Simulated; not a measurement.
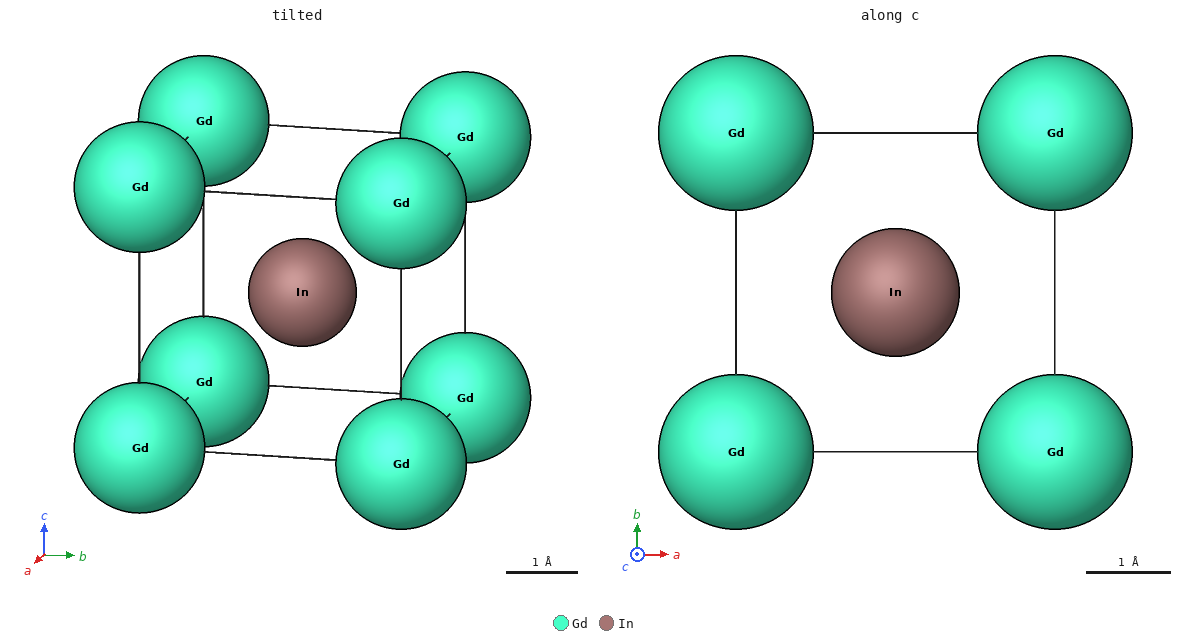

The figure gives a spheres-only picture of the atoms, viewed slightly off an axis and along the c axis. The conventional unit cell is outlined; an atom on or near a face, edge or corner is repeated at each equivalent position.

GdIn, caesium chloride (CsCl, B2) type, space group Pm-3m (No. 221), a = 3.830 Å, b = 3.830 Å, c = 3.830 Å, α = 90.00°, β = 90.00°, γ = 90.00°. The cell started as a structure type known for this compound. Earlier steps of the study may have refined or changed the cell and positions. It went into a calculation with the program.

This one geometry was computed with an electronic-structure code (DFT, plane waves, PAW) at three levels of theory: PBE+U (U_eff = 7.00 eV on Gd f), PBE+U with spin-orbit coupling (U_eff = 5.00 eV on Gd f) and PBE+U (U_eff = 5.00 eV on Gd f).

**How does the band gap change with the level of theory?**

All levels give a metal.

**Collect the results in a table.**

| level | cutoff (eV) | k-mesh of the run's cell | gap (eV) | pressure (GPa) | absolute moment (μB/atom) |
| --- | --- | --- | --- | --- | --- |
| PBE+U (U_eff = 7.00 eV on Gd f) | 420 | 8×8×8 | metal | -0.6 | 3.74 |
| PBE+U with spin-orbit coupling (U_eff = 5.00 eV on Gd f) | 420 | 8×8×8 | metal | -0.8 | 3.71 |
| PBE+U (U_eff = 5.00 eV on Gd f) | 420 | 8×8×8 | metal | -0.7 | 3.74 |

Gaps are taken on the k-mesh, the band path or extra points of each run.

Time and hardware: 3 timed runs behind this (inputs of 2 atoms) took 1.6 to 41 s of wall time each, on 4 threads of Arm Neoverse V1 or Intel Xeon Platinum 8488C (Sapphire Rapids). Of these: PBE+U single point, 1.6 s; PBE+U single point with spin-orbit coupling, 32 s. The times give a sense of scale, and aren't a controlled comparison. The hosts were shared with other jobs. The program was a development build.
